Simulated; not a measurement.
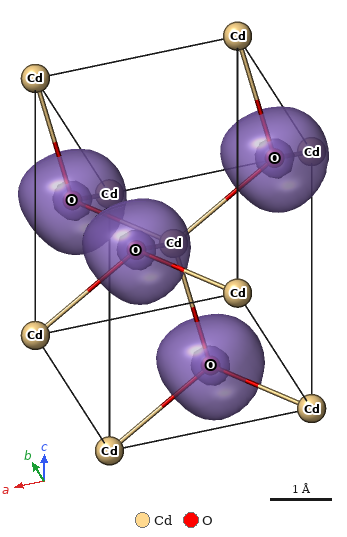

Figure. CdO. Isosurface of the electron localisation function at 0.65 (purple), seen at an oblique angle. Only the valence region is drawn (cores and ρ < 0.01 e/Å³ removed). Sticks mark near contacts.

Space group I-4m2; started from the zincblende prototype, which need not be the ambient phase; changed on purpose from its base cell (epitaxial xy strain -1.0%); computed pressure about 4 GPa in this cell.

The calculation used an electronic-structure code, DFT, PBE, plane waves, PAW.

In a PAW calculation such maps are meaningful between the atoms, not at the nuclei.

Input

```
crystal:
  lattice:
    - [0.0, 2.5103605967, 2.5807587057]
    - [2.5103605967, 0.0, 2.5807587057]
    - [2.5103605967, 2.5103605967, 0.0]
  atoms:
    - { symbol: Cd, position: [0.0, 0.0, 0.0] }
    - { symbol: O, position: [0.25, 0.25, 0.25] }
kpoints:
  mp_grid: { grid: [8, 8, 8] }
  band_path:
    path:
      - [0.0, 0.0, 0.0]
      - [-0.5, -0.5, 0.0]
      - [-0.375, -0.375, 0.25]
      - [-0.375, 0.0, 0.375]
      - [0.0, 0.0, 0.5]
      - [-0.5, -0.25, 0.25]
      - [-0.015299, -0.015299, 0.0]
    npoints: 1
hamiltonian:
  xc: pbe
scf:
  occupations: { method: fermi_dirac, width: 0.02 }
  n_extra_bands: 4
output:
  forces: true
  stress: true
  eigenvalues: true
  write_density: true
  write_potential: true
  elf: true
  volumetric_format: npy
```

Run with:

```sh
dft run input.yaml --threads 4 --pin off --max-ram 4608MiB --backend cpu --events-out ev --progress --plain --runs-dir out
```

Below, planes, directions and counts refer to the conventional cell (a = 3.55 Å, b = 3.55 Å, c = 5.16 Å, α = 90.00°, β = 90.00°, γ = 90.00°).

> What do the ELF domains correspond to?

At this value the surface marks out two regions wrapped around O (the valence shell of each), counted in one cell of 4 atoms. Any copies at cell faces, edges or corners count once. Profiles from the grid: Cd–O (2.19 Å): the ELF peaks at about 0.85 in the valence shell of O, 0.6 Å from its nucleus, and drops to about 0.10 between the two atoms (no shared electron pair shows on this line).

The PBE single point behind this (2 atoms in its input) took 1.8 s of wall time on 4 threads of AMD EPYC 7R43 (Zen 3), with a peak memory of 0.38 GiB. The host was shared, and the program was a development build.
